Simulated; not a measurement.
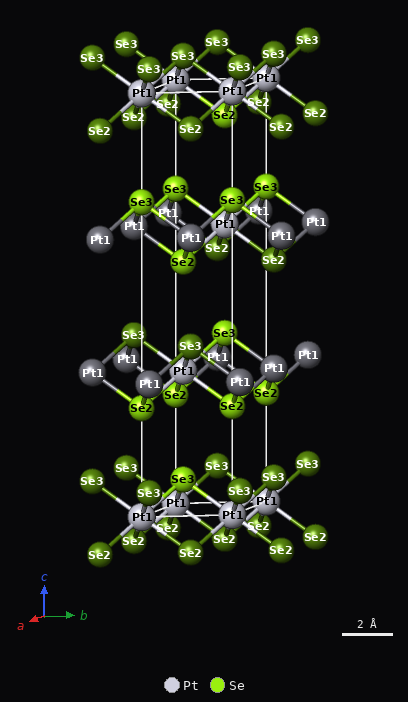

**Figure 1.** The structure as given in the input (ball-and-stick view of the cell 3 times as large as that of the calculation, set on its symmetry axes, seen slightly off an axis; neighbours outside the cell are drawn fainter; atoms are numbered from 1 in the order of the input). Near neighbours in the crystal (not all of them lie inside the picture): Pt has 6 Se at 2.51 Å; Se has 3 Pt at 2.51 Å.

## Mending a single-point calculation on PtSe₂

System: PtSe₂ (R-3m, 3 atoms in the cell).
Method of run 1: DFT, PBE, plane waves, PAW.

The structure was built on a prototype by a generator. The geometry comes from this level: r2scan-rvv10. Text and figures count atoms from 1; the logs count them from 0 in places.

## The input, run 1
```yaml
crystal:
  lattice:
    - [1.8457016919, 1.0656163687, 5.7607123393]
    - [-1.8457016919, 1.0656163687, 5.7607123393]
    - [0.0, -2.1312327373, 5.7607123393]
  atoms:
    - { symbol: Pt, position: [0.0, 0.0, 0.0] }
    - { symbol: Se, position: [0.2567812155, 0.2567812155, 0.2567812155] }
    - { symbol: Se, position: [0.7432187845, 0.7432187845, 0.7432187845] }
kpoints:
  mp_grid: { grid: [0, 4, 4] }
hamiltonian:
  xc: pbe
scf:
  occupations: { method: fixed }
  n_extra_bands: 4
output:
  forces: true
  stress: true
  eigenvalues: true
```

Launched with:
```bash
dft run input.yaml --threads 4 --pin off --max-ram 3686MiB --backend cpu --events-out ev --progress --plain --runs-dir out
```

Hardware: 4 threads of Arm Neoverse N1, 16 GiB of memory available, shared host.

## Output (run 1)
```
Error: invalid value for `kpoints.mp_grid.grid`: each dimension must be in 1..=255
```

### What went wrong, and how is the input to be mended?

Some settings of this run were drawn to be unusual or wrong. The program refused the input: “invalid value for `kpoints.mp_grid.grid`: each dimension must be in 1..=255”

A run of the same system that converges differs from this input as follows (lines with − go, lines with + come):
```diff
-  mp_grid: { grid: [0, 4, 4] }
+  mp_grid: { grid: [6, 6, 6] }
```

## Output, shortened to warnings, some set-up lines, iterations and results (run 2)
```
Basis set: ecut = 420 eV, 1321 PW (Γ), FFT grids on a1−a3, a2−a3, a3, exchange–correlation on 50×50×90 points (8 copies of the dense FFT grid, shifted against one another)
Symmetry: 12 space group operations
k-points: 32 of 216
Initial density: superposition of atomic densities (neutral atoms: chi_scale 0, normalization atom), corrected by the library's trained network
[...]
SCF iter   1: F=—  HF=-23462.308484 eV  |F-HF|=—  |Δ(HF+E_count)|=         —  Δρ=2.98e-3  dr2=4.45e-3  ethr=1.77e-3  ⟨swp⟩=4.0  Hψ=3072  notcnv=0  defer=62
SCF iter   2: F=—  HF=-23462.309581 eV  |F-HF|=—  |Δ(HF+E_count)|=   1.10e-3  Δρ=1.30e-3  dr2=1.34e-3  ethr=8.90e-6  ⟨swp⟩=2.0  Hψ=1593  notcnv=0  defer=64
SCF iter   3: F=—  HF=-23462.309678 eV  |F-HF|=—  |Δ(HF+E_count)|=   9.72e-5  Δρ=7.30e-4  dr2=4.46e-4  ethr=2.67e-6  ⟨swp⟩=2.0  Hψ=1024  notcnv=0  defer=64
SCF iter   4: F=—  HF=-23462.309766 eV  |F-HF|=—  |Δ(HF+E_count)|=   8.79e-5  Δρ=1.56e-4  dr2=1.97e-5  ethr=8.92e-7  ⟨swp⟩=2.0  Hψ=1343  notcnv=0  defer=64
SCF iter   5: F=—  HF=-23462.309782 eV  |F-HF|=—  |Δ(HF+E_count)|=   1.64e-5  Δρ=4.63e-5  dr2=3.17e-6  ethr=3.93e-8  ⟨swp⟩=2.0  Hψ=1597  notcnv=0  defer=1
SCF iter   6: F=—  HF=-23462.309786 eV  |F-HF|=—  |Δ(HF+E_count)|=   3.72e-6  Δρ=2.08e-5  dr2=3.75e-7  ethr=6.33e-9  ⟨swp⟩=2.0  Hψ=1600  notcnv=0  defer=22
SCF iter   7: F=-23462.309787 eV  HF=-23462.309787 eV  |F-HF|=1.54e-7  |Δ(HF+E_count)|=   7.22e-7  Δρ=7.88e-6  dr2=5.32e-8  ethr=2.00e-10  ⟨swp⟩=7.4  Hψ=4161  notcnv=0
SCF 1 converged in 7 iterations: F = -23462.309787 eV  dr2 = 5.32e-8
SCF converged after 7 iterations
Free energy (F): -23462.309787 eV
Harris-Foulkes:  -23462.309787 eV  (|F-HF|=1.54e-7)
Internal energy: -23462.309787 eV  (E = F + TS)
E sigma→0 (E₀):  -23462.309787 eV
Fermi energy:    10.954864 eV
--- Per-component energies (eV) ---
  E_band       = -1048.806701
  E_kinetic    = 874.597110
  E_local      = -7747.019728  (includes V_loc(G=0)·N_el)
  E_nonlocal   = -990.923571
  E_hartree    = 3583.515393
  E_xc         = -470.469201
  E_vxc        = -499.575906  (∫ρ·V_xc dr)
  E_paw        = -13277.676930  (= ΣΔE_a)
  E_vpaw       = 147.085337  (= ΣTr[D̂ρ^β])
  E_aug_tail   = -0.000966  (compensation charges beyond the density's cutoff)
  E_ewald      = -5434.331894
  E_smearing   = -0.000000  (= −TS)
  E_closure    = -0.000000  (closes the sum)
  Σ components = -23462.309787   (vs F -23462.309787, Δ=0.00e0)
--- Forces (eV/Å), atoms counted from 1 ---
  atom   1  Pt     0.00000000     0.00000000     0.00000000
  atom   2  Se    -0.00000000    -0.00000000    -0.13887627
  atom   3  Se     0.00000000     0.00000000     0.13887627
  max |Σ_I F_I| component: 2.31e-18 eV/Å
--- Stress (GPa, compression-positive) ---
        4.182544       0.000000       0.000000
        0.000000       4.182544      -0.000000
        0.000000      -0.000000       2.627902
  P = ⅓ Tr σ = 3.6643 GPa (36.643 kbar)
```

## The two runs side by side

```tsv
quantity	run 1	run 2
outcome	refused	converged
free energy per atom (eV)	–	−7820.7699
gap on the mesh (eV)	–	0.70
pressure (GPa)	–	3.66
volume per atom (Å³)	–	22.66
largest force (eV/Å)	–	0.139
SCF iterations	–	7
irreducible k-points	–	32
plane waves at Γ	–	1321
```

Notes on run 2: Spin–orbit coupling is left out, which matters for Pt.
